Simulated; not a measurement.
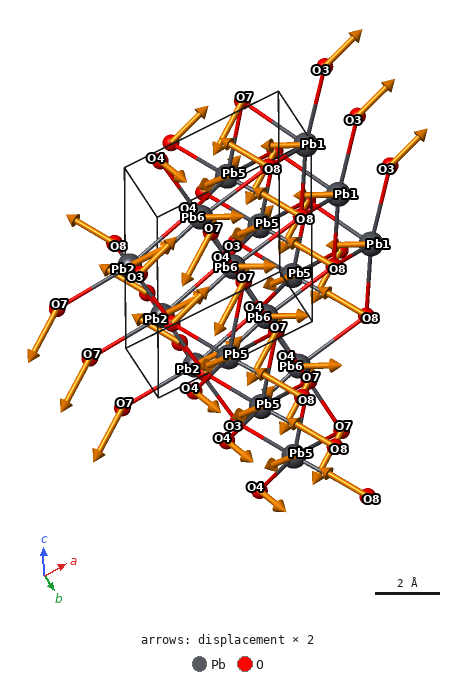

This is a relaxation of solid PbO (built on the NiAs type). The starting structure is drawn; orange arrows show the displacements (the part carried along by the change of the cell is left out), 2 times their true length.

Style: ball-and-stick. Shown: the cell of the calculation, repeated 1 × 3 × 1 with one cell outlined, from a free direction.

Case: shaken.

Level of theory: DFT, PBEsol, plane waves, PAW. Settings: plane-wave cutoff 420 eV; k-point mesh 6 × 6 × 4; occupations fermi dirac; smearing width 0.05 eV; no spin polarisation; cell and atoms relaxed; force threshold 0.01 eV/Å; at most 120 steps.

### Describe the change and its energy.

The largest move relative to the cell is that of O7, 0.99 Å along [−2 −1 −3]. By element the largest moves are O 0.99 Å, Pb 0.87 Å. Cell: a 7.134 → 7.540 Å (+5.7 %), b 3.500 → 3.556 Å (+1.6 %), c 6.466 → 6.708 Å (+3.7 %), α 90.1° → 90.0°, β 90.5° → 90.0°, γ 119.9° → 118.1°. Volume +13.3 %. Near-neighbour distances that change, for instance: Pb2–O7 2.680 → 4.506 Å, Pb2–O8 2.646 → 3.920 Å, Pb1–O3 2.710 → 3.919 Å, Pb1–O7 2.798 → 2.189 Å. Bond angles that change, for instance: Pb2–O4–Pb6 84.3° → 105.5°, O3–Pb6–O4 94.5° → 74.4°, Pb2–O3–Pb2 90.0° → 105.5°. The space group (tolerance 0.01 Å) goes from P1 (No. 1) to Pmc2_1 (No. 26). After 16 accepted moves (19 points after the start) the energy has fallen by 260 meV per atom. The largest force component goes from 1.4 to 0.0014 eV/Å. Pressure: 2.77 GPa at the start and 0.00 GPa at the end. The SCF was repeated 3 times at an unchanged geometry on a basis and grid sized afresh for the cell, which shifted the energy by 7.0 meV per atom at most.

Time and hardware: the PBEsol relaxation behind this (8 atoms in its input) needed 5.1 min of wall time on 2 threads of Intel Xeon Platinum 8488C (Sapphire Rapids), with a peak memory of 0.71 GiB. Launch command: `dft run input.yaml --threads 2 --pin off --max-ram 2211MiB --backend cpu --events-out ev --progress --plain --runs-dir out`. The host was shared, so the time is rough. The program was a development build.
